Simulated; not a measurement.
Li₂NbO₆

Input

```
crystal:
  lattice:
    - [5.9792234383, 0.0, 0.0]
    - [-2.9896117191, 5.1781593924, 0.0]
    - [0.0, 0.0, 3.9735448457]
  atoms:
    - { symbol: Li, position: [0.3333333333, 0.6666666667, 0.4354307944] }
    - { symbol: Li, position: [0.6666666667, 0.3333333333, 0.5645692056] }
    - { symbol: Nb, position: [0.0, 0.0, 0.0] }
    - { symbol: O, position: [0.8402948938, 0.6805897876, 0.7195940159], spin: 0.83 }
    - { symbol: O, position: [0.3194102124, 0.1597051062, 0.7195940159], spin: 0.83 }
    - { symbol: O, position: [0.8402948938, 0.1597051062, 0.7195940159], spin: 0.83 }
    - { symbol: O, position: [0.1597051062, 0.3194102124, 0.2804059841], spin: 0.83 }
    - { symbol: O, position: [0.6805897876, 0.8402948938, 0.2804059841], spin: 0.83 }
    - { symbol: O, position: [0.1597051062, 0.8402948938, 0.2804059841], spin: 0.83 }
basis:
  ecutwfc: 420
kpoints:
  mp_grid: { grid: [6, 6, 10] }
hamiltonian:
  xc: pbe
scf:
  occupations: { method: gaussian, width: 0.1 }
output:
  forces: true
  stress: true
  eigenvalues: true
  populations: true
  write_density: true
  write_potential: true
  elf: true
  volumetric_format: npy
magnetization:
  spin_polarized: true
relax:
  adjacent_minimum: "off"
  f_tol: 0.01
  max_steps: 80
  cell: { stress_tol: 0.05 }
```

Command:

```sh
dft run input.yaml --threads 1 --pin off --max-ram 2560MiB --backend cpu --events-out ev --progress --plain --runs-dir out
```

Below, planes, directions and counts refer to the conventional cell (a = 6.04 Å, b = 6.04 Å, c = 3.90 Å, α = 90.00°, β = 90.00°, γ = 120.00°).

The fields are those of the run's last geometry, not of the input's.

Space group P-3m1; a structure generated by program, which may or may not match a known phase; spin-polarised.

The calculation used DFT PBE, scalar-relativistic, plane waves, PAW.

The density is the valence pseudo-density of a PAW calculation; it isn't the true density close to the nuclei.

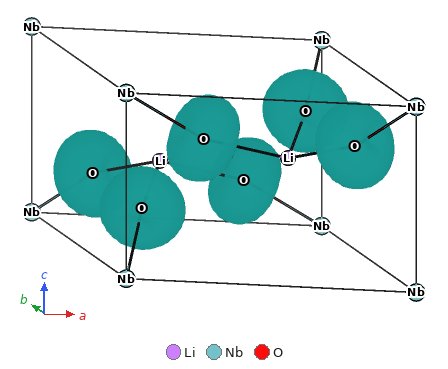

Figure 1. Isosurface of the spin density at +0.08 e/Å³ (teal), seen slightly off an axis. Sticks mark near contacts.

### Where is the spin, and how is it ordered?

The largest spin moments sit on O: +0.8 μB (×6) in one cell of 9 atoms, with smaller moments on other sites: Nb (up to −0.11 μB): parallel moments on the main sites in this solution. The cell of the calculation (9 atoms) carries 5.0 μB of net spin moment.

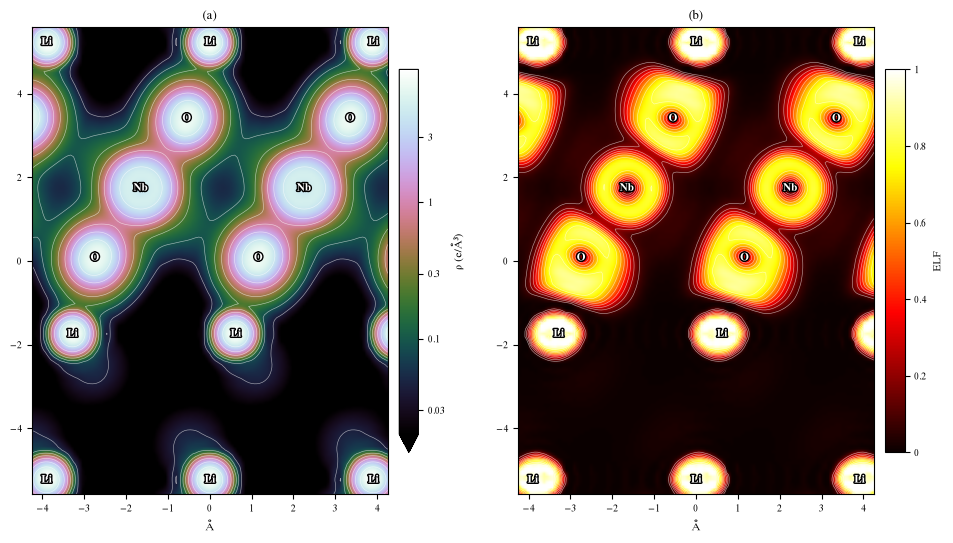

Figure 2. (a) valence electron density; (b) electron localisation function on the (110) plane of the conventional cell.

### What does the map show?

- Atoms in the plane: Li, Nb and O.
- Li–O (1.90 Å): ρ is about 0.42 e/Å³ halfway; the ELF peaks at about 0.90 in the valence shell of O, 0.8 Å from its nucleus, and is about 0.65 at the midpoint.
- Nb–O (1.99 Å): ρ is about 0.89 e/Å³ halfway; the ELF peaks at about 0.85 in the valence shell of O, 0.6 Å from its nucleus, and drops to about 0.25 between the two atoms (no localised pair shows between them).
- The density dies away to nearly zero in the voids.
- The features right at Li and Nb lie inside the PAW spheres, where the map follows smoothed inner orbitals and isn't to be read closely.

### Does the calculation make it a metal, or give it a gap?

It has no gap at the Fermi level in this calculation; for some compounds with open d or f shells that is a failure of the functional, or of the magnetic order tried, and not a property.

Timing: the PBE cell relaxation behind this (9 atoms in its input) needed 8.3 min of wall time on one thread of Intel Xeon at 2.5 GHz (Skylake/Cascade Lake), with a peak memory of 0.69 GiB. The host was shared, and the program was a development build.
